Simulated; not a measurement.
ZnCdTe$_{2}$

Input file:

```
crystal:
  lattice:
    - [4.5106990105, 0.0, 0.0]
    - [0.0, 4.5106990105, 0.0]
    - [0.0, 0.0, 6.4381156553]
  atoms:
    - { symbol: Zn, position: [0.5, 0.5, 0.5] }
    - { symbol: Cd, position: [0.0, 0.0, 0.0] }
    - { symbol: Te, position: [0.5, 0.0, 0.2697190502] }
    - { symbol: Te, position: [0.0, 0.5, 0.7302809498] }
basis:
  ecutwfc: 420
kpoints:
  mp_grid: { grid: [6, 6, 4] }
hamiltonian:
  xc: pbe
scf:
  occupations: { method: fixed }
output:
  forces: true
  stress: true
  eigenvalues: true
  write_density: true
  write_potential: true
  elf: true
  volumetric_format: npy
relax:
  adjacent_minimum: "off"
  f_tol: 0.001
  max_steps: 60
  cell: { stress_tol: 0.01 }
```

Launched as:

```sh
dft run input.yaml --threads 1 --pin off --max-ram 2560MiB --backend cpu --events-out ev --progress --plain --runs-dir out
```

Below, planes, directions and counts refer to the conventional cell (a = 4.51 Å, b = 4.51 Å, c = 6.44 Å, α = 90.00°, β = 90.00°, γ = 90.00°).

The fields are those of the relaxed geometry.

Space group P-4m2; a structure generated by program, which may or may not match a known phase.

All numbers below come from DFT PBE, scalar-relativistic, plane waves, PAW.

Core electrons are frozen (PAW), and the valence fields are smoothed inside the atomic spheres.

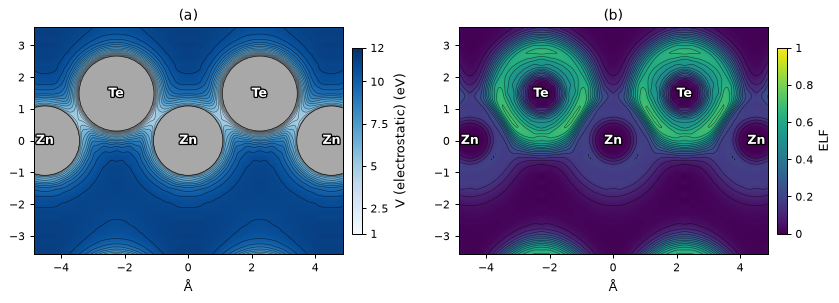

Figure 1. (a) electrostatic potential energy of an electron; (b) ELF on the (010) plane of the conventional cell. Grey discs cover the atomic cores in the potential map.

Q: Read the bonding off the picture.

A: Atoms in the plane: Zn and Te. Zn–Te (2.70 Å): the ELF peaks at about 0.70 in the valence shell of Te, 1.2 Å from its nucleus, and is about 0.65 at the midpoint. Outside the cores the potential energy rises away from the atoms and is highest about 2.7 Å from the nearest atoms; its zero is arbitrary.

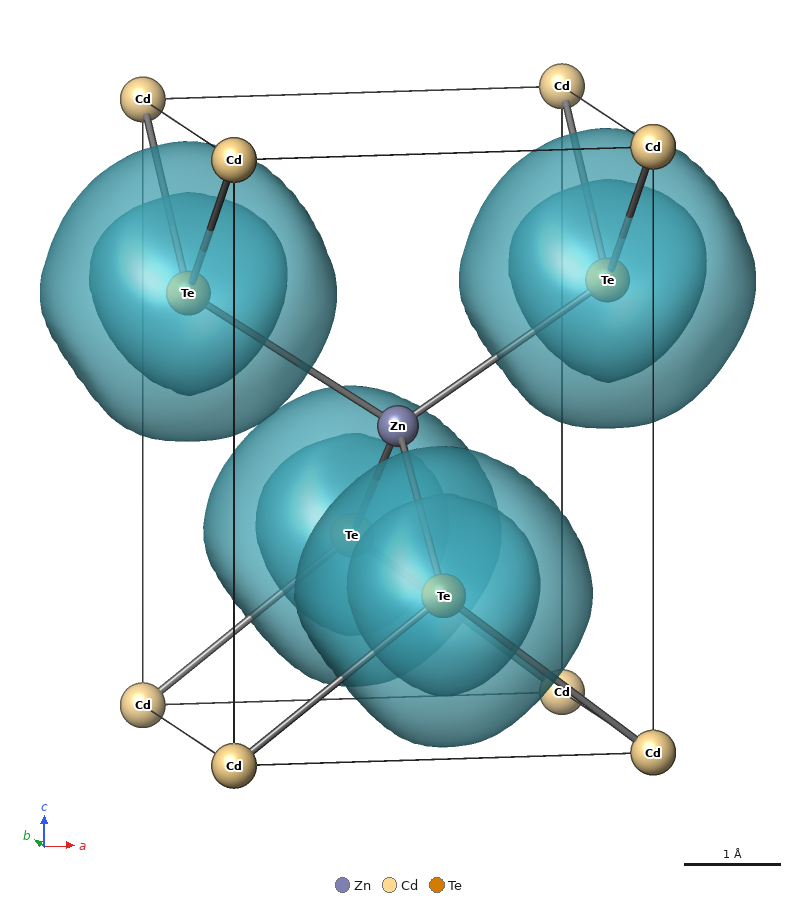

Figure 2. Isosurface of the ELF at 0.55 (cyan), seen slightly off an axis. Only the valence region is drawn (cores and ρ < 0.01 e/Å³ removed). Sticks mark near contacts.

Q: Where are the electrons localised?

A: At this value the surface marks out two regions wrapped around Te (the valence shell of each), counted in one cell of 4 atoms. Any copies at cell faces, edges or corners count once. Profiles from the grid: Cd–Te (2.85 Å): the ELF is about 0.50 at the midpoint and 0.15 at its lowest between the atoms.

Q: Does the calculation give a band gap?

A: It is gapped, with a Kohn–Sham gap of 0.72 eV on the k-point mesh, an upper bound to the gap of this method.

Run time: the PBE cell relaxation behind this (4 atoms in its input) needed 70 s on one thread of Intel Xeon at 2.7 GHz, with a peak memory of 0.47 GiB. The host was shared with other jobs. The program was a development build.
